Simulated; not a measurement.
## Two runs on Be

System: Be (2 atoms in the cell).
Method of run A: DFT, PBE, all-electron LAPW, scalar-relativistic, no spin polarisation.

Text and figures count atoms from 1; the logs count them from 0 in places.

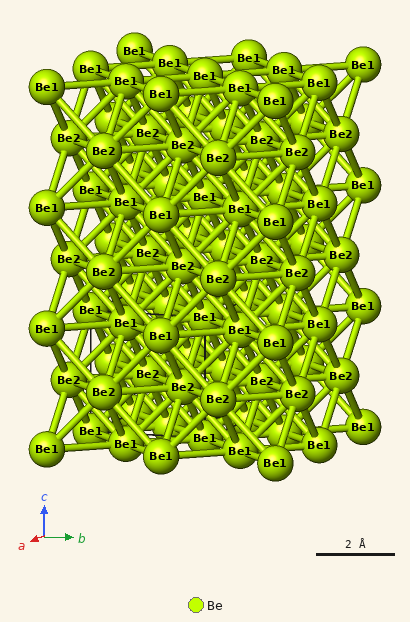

The structure (ball-and-stick view of the cell 2 times as large as that of the calculation, set on its symmetry axes, repeated 2 × 2 × 3, seen slightly off an axis; atoms are numbered from 1 in the order of the input). An atom can appear more than once, as a periodic image.

### Input, run A
```yaml
crystal:
  lattice:
    - [-1.5786285069, 1.5786285069, 0.0]
    - [0.0, 0.0, 3.1572570139]
    - [1.5786285069, 1.5786285069, 0.0]
  atoms:
    - { symbol: Be, position: [0.0, 0.0, 0.0] }
    - { symbol: Be, position: [0.5, 0.5, 0.5] }
kpoints:
  mp_grid: { grid: [15, 10, 15] }
scf:
  occupations: { method: fermi_dirac, width: 0.05 }
hamiltonian:
  xc: pbe
  pseudopotentials: { kind: all_electron, lapw: { basis_error: 0.001 } }
output:
  forces: true
  stress: true
  eigenvalues: true
```

Command:
```bash
dft run input.yaml --threads 1 --pin off --max-ram 3584MiB --backend cpu --events-out ev --progress --plain --runs-dir out
```

Hardware: 1 thread of Intel Xeon (Granite Rapids), 32 GiB of memory available, shared host.

### Output, shortened to warnings, some set-up lines, iterations and results (run A)
```
Basis set: ecut = 138.76962554771126 eV, 59 PW (Γ), exchange–correlation at level 2
Symmetry: 32 space group operations
k-points: 216 of 2250
Initial density: superposition of atomic densities (chi_scale 0.1, normalization cell)
[...]
SCF iter   1: F=—  HF=-803.671889 eV  |F-HF|=—  |Δ(HF+E_count)|=         —  Δρ=3.60e-3  dr2=8.79e-4  ethr=1.13e-5  ⟨swp⟩=3.9  Hψ=17069  notcnv=0
SCF iter   2: F=—  HF=-803.663196 eV  |F-HF|=—  |Δ(HF+E_count)|=   8.69e-3  Δρ=2.22e-3  dr2=3.50e-4  ethr=1.10e-5  ⟨swp⟩=2.0  Hψ=4341  notcnv=0
SCF iter   3: F=—  HF=-803.661801 eV  |F-HF|=—  |Δ(HF+E_count)|=   1.39e-3  Δρ=3.88e-4  dr2=1.14e-5  ethr=1.42e-7  ⟨swp⟩=2.0  Hψ=7834  notcnv=0
SCF iter   4: F=-803.661812 eV  HF=-803.661812 eV  |F-HF|=4.38e-9  |Δ(HF+E_count)|=   1.12e-5  Δρ=1.04e-5  dr2=6.56e-9  ethr=1.42e-7  ⟨swp⟩=2.0  Hψ=4341  notcnv=0
SCF 1 converged in 4 iterations: F = -803.661812 eV  dr2 = 6.56e-9
the search or the solves at the SCF's close seem to have found levels that the self-consistency loop had missed (the run counts 1). By its estimate they hold under 1e-12 electrons; where the run keeps them, the occupations were computed again with them
SCF converged after 4 iterations
Free energy (F): -803.661812 eV
Harris-Foulkes:  -803.661812 eV  (|F-HF|=4.38e-9)
Internal energy: -803.659543 eV  (E = F + TS)
E sigma→0 (E₀):  -803.660677 eV
Entropy (-TS):   -0.002270 eV (-1.135 meV/atom)
Fermi energy:    9.236488 eV
--- Per-component energies (eV) ---
  E_band       = -351.024273
  E_kinetic    = 798.712897
  E_xc         = -158.826190
  E_electrostatic = -1443.546250  (all electrons and nuclei)
  E_smearing   = -0.002270  (= −TS)
  E_closure    = 0.000000  (closes the sum)
  E_atoms      = -796.361429  (free atoms, spherical and without spin; not in F)
  Σ components = -803.661812   (vs F -803.661812, Δ=0.00e0)
  Basis errors (estimates in eV, not in F): energy 7.8e-4 per atom: plane waves 7.7e-4 (4.3e-4 summed), levels above the bands 1.2e-84, relativity 2.8e-9, radial functions 6.7e-6, core shells 0.0e0; eigenvalues (radial functions only) 3.4e-5; not estimated: angular momenta, meshes, grids; target …
--- Forces (eV/Å), atoms counted from 1 ---
  atom   1  Be    -0.00000000     0.00000000    -0.00000000
  atom   2  Be    -0.00000000     0.00000000    -0.00000000
  max |Σ_I F_I| component: 3.30e-31 eV/Å
--- Stress (GPa, compression-positive) ---
       -0.284979      -0.000000       0.000000
       -0.000000      -0.284979       0.000000
        0.000000       0.000000       0.906937
  P = ⅓ Tr σ = 0.1123 GPa (1.123 kbar)
```

The input of run B differs as follows (lines with − go, lines with + come):
```diff
+  n_extra_bands: 8
-  xc: pbe
+  xc: pbesol
```

What does this change do to the results?

The total energies belong to different methods, so their difference says nothing on which is more stable or more accurate. The pressure goes from 0.11 to −1.13 GPa. The functional changes from PBE to PBEsol. Along LDA, PBEsol, PBE and RPBE the binding weakens and the preferred volume grows, so the same cell is under more pressure with the later ones. The number of SCF iterations is the same.

### Output, shortened to warnings, some set-up lines, iterations and results (run B)
```
Basis set: ecut = 138.91245303239702 eV, 59 PW (Γ), exchange–correlation at level 2
Symmetry: 32 space group operations
k-points: 216 of 2250
Initial density: superposition of atomic densities (chi_scale 0.1, normalization cell)
[...]
SCF iter   1: F=—  HF=-798.858569 eV  |F-HF|=—  |Δ(HF+E_count)|=         —  Δρ=3.58e-3  dr2=9.35e-4  ethr=1.18e-5  ⟨swp⟩=3.9  Hψ=21840  notcnv=0
SCF iter   2: F=—  HF=-798.849620 eV  |F-HF|=—  |Δ(HF+E_count)|=   8.95e-3  Δρ=2.20e-3  dr2=3.73e-4  ethr=1.17e-5  ⟨swp⟩=2.0  Hψ=6513  notcnv=0
SCF iter   3: F=—  HF=-798.848031 eV  |F-HF|=—  |Δ(HF+E_count)|=   1.59e-3  Δρ=3.58e-4  dr2=1.05e-5  ethr=1.31e-7  ⟨swp⟩=2.0  Hψ=10868  notcnv=0
SCF iter   4: F=-798.848036 eV  HF=-798.848036 eV  |F-HF|=4.77e-9  |Δ(HF+E_count)|=   4.83e-6  Δρ=9.03e-6  dr2=5.06e-9  ethr=1.31e-7  ⟨swp⟩=2.0  Hψ=6513  notcnv=0
SCF 1 converged in 4 iterations: F = -798.848036 eV  dr2 = 5.06e-9
SCF converged after 4 iterations
Free energy (F): -798.848036 eV
Harris-Foulkes:  -798.848036 eV  (|F-HF|=4.77e-9)
Internal energy: -798.845884 eV  (E = F + TS)
E sigma→0 (E₀):  -798.846960 eV
Entropy (-TS):   -0.002153 eV (-1.076 meV/atom)
Fermi energy:    9.219752 eV
--- Per-component energies (eV) ---
  E_band       = -347.706394
  E_kinetic    = 792.881711
  E_xc         = -153.565423
  E_electrostatic = -1438.162172  (all electrons and nuclei)
  E_smearing   = -0.002153  (= −TS)
  E_closure    = 0.000000  (closes the sum)
  E_atoms      = -791.044702  (free atoms, spherical and without spin; not in F)
  Σ components = -798.848036   (vs F -798.848036, Δ=0.00e0)
  Basis errors (estimates in eV, not in F): energy 9.1e-4 per atom: plane waves 8.9e-4 (4.9e-4 summed), levels above the bands 7.5e-195, relativity 2.5e-9, radial functions 1.8e-5, core shells 0.0e0; eigenvalues (radial functions only) 1.8e-5; not estimated: angular momenta, meshes, grids; target …
--- Forces (eV/Å), atoms counted from 1 ---
  atom   1  Be    -0.00000000     0.00000000     0.00000000
  atom   2  Be    -0.00000000     0.00000000     0.00000000
  max |Σ_I F_I| component: 3.20e-31 eV/Å
--- Stress (GPa, compression-positive) ---
       -1.535954      -0.000000       0.000000
       -0.000000      -1.535954       0.000000
        0.000000       0.000000      -0.309114
  P = ⅓ Tr σ = -1.1270 GPa (-11.270 kbar)
```

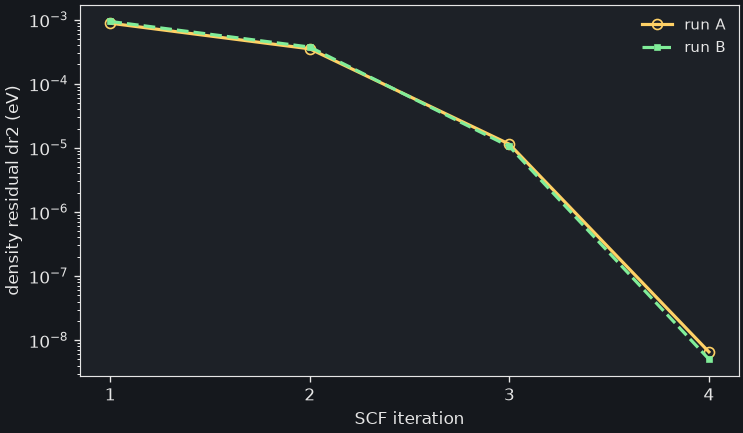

Convergence of the two runs: density residual dr2 against the SCF iteration. Run A takes 4 iterations in all, and run B takes 4.

### The two runs side by side

| quantity | run A | run B |
| --- | --- | --- |
| outcome | converged | converged |
| free energy per atom (eV) | −401.8309 | −399.4240 |
| energy per atom, smearing taken to zero (eV) | −401.8303 | −399.4235 |
| pressure (GPa) | 0.11 | −1.13 |
| largest force (eV/Å) | 0.000 | 0.000 |
| SCF iterations | 4 | 4 |
| irreducible k-points | 216 | 216 |
| plane waves at Γ | 59 | 59 |
| wall time (shared host) | 3.5 s | 4 s |
